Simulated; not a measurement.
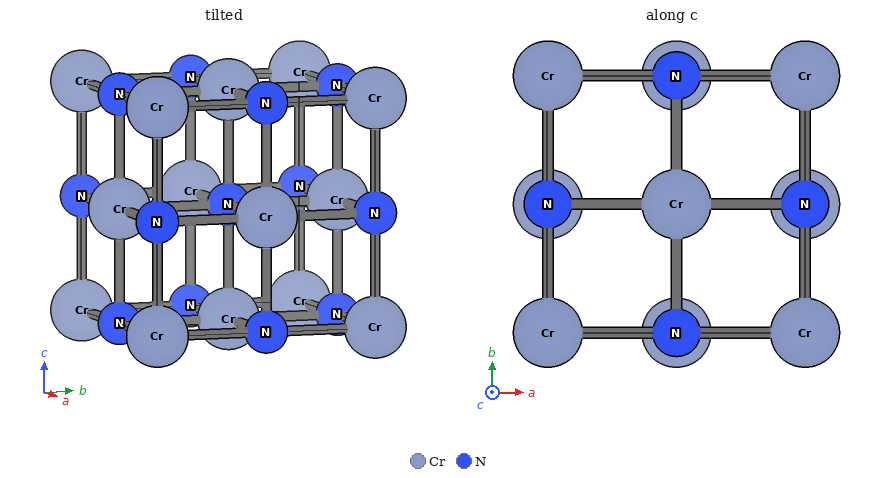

An orthographic ball-and-stick view of the structure, slightly off an axis and along the c axis. The wireframe shows the conventional unit cell. Cell: a = 4.24 Å, b = 4.24 Å, c = 4.24 Å, α = 90.00°, β = 90.00°, γ = 90.00°.

The geometry is that of a generated cell, made by putting these elements into a known structure type (the compound may or may not exist in this form), without relaxation. The program was used for an electronic-structure calculation on it.

What can be read from this drawing?

Answer. The structure is one of CrN. It is face-centred cubic, space group Fm-3m (No. 225). Among the common structure types it is rock salt (NaCl type). Atoms per cell: 8 (4 Cr, 4 N). Around each Cr lie six N in an octahedral arrangement at about 2.1 Å. N bonds to six Cr in an octahedral arrangement at about 2.1 Å. Not all metal-metal contacts are counted. The bonds build a three-dimensional framework.

Theory: DFT, PAW plane waves, r2SCAN. Numerical settings: a cutoff energy of 500 eV, k-points about 0.35 Å⁻¹ apart, Gaussian smearing of 0.037 eV, collinear spins.

Which atoms carry magnetic moments in this run, and how do they order?

Answer. The state reached is antiferromagnetic. Sizes: Cr 2.5 μB; net moment 0.0 μB in the run's cell of 4 atoms.

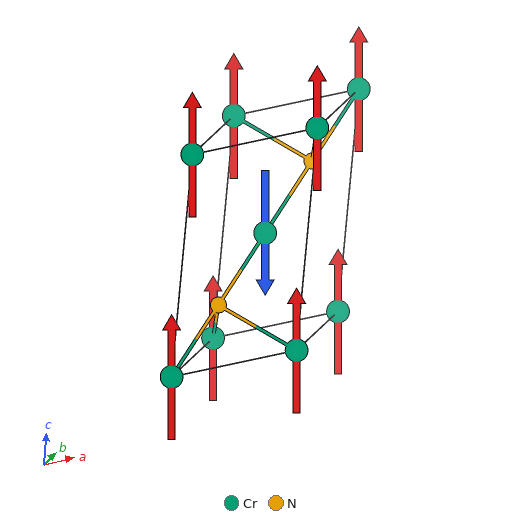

Site moments above 0.25 μB as arrows, small induced ones on non-metal atoms left out (red along the largest or up, blue against, purple across). The run's cell of 4 atoms is drawn in a reduced setting, so axes and origin can differ from the first picture.

How large a gap does the method give, if there is one?

Answer. A semiconductor at this level, with a gap of 0.65 eV on the k-mesh.

Predict the Bader charges.

Answer. Cr +1.62 e; N -1.62 e.

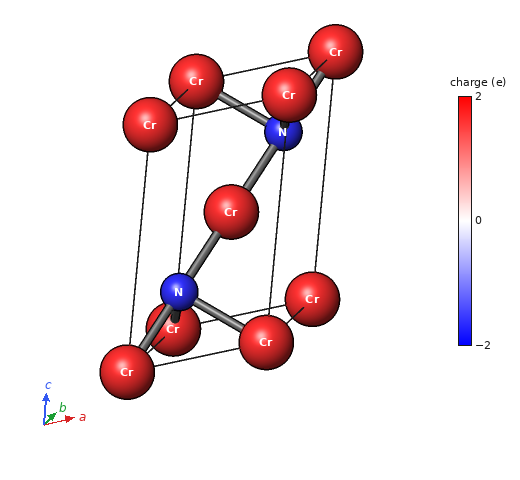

The atoms coloured by those charges. The run's cell of 4 atoms is drawn in a reduced setting, so axes and origin can differ from the first picture.

Has the structure come to rest?

Answer. No. All forces vanish to within 0.01 eV/Å. The pressure is -14.2 GPa, so the cell would contract.

The run behind this (4 atoms in its input) took 2.1 min of wall time on one thread (processor not recorded). The program was a development build.
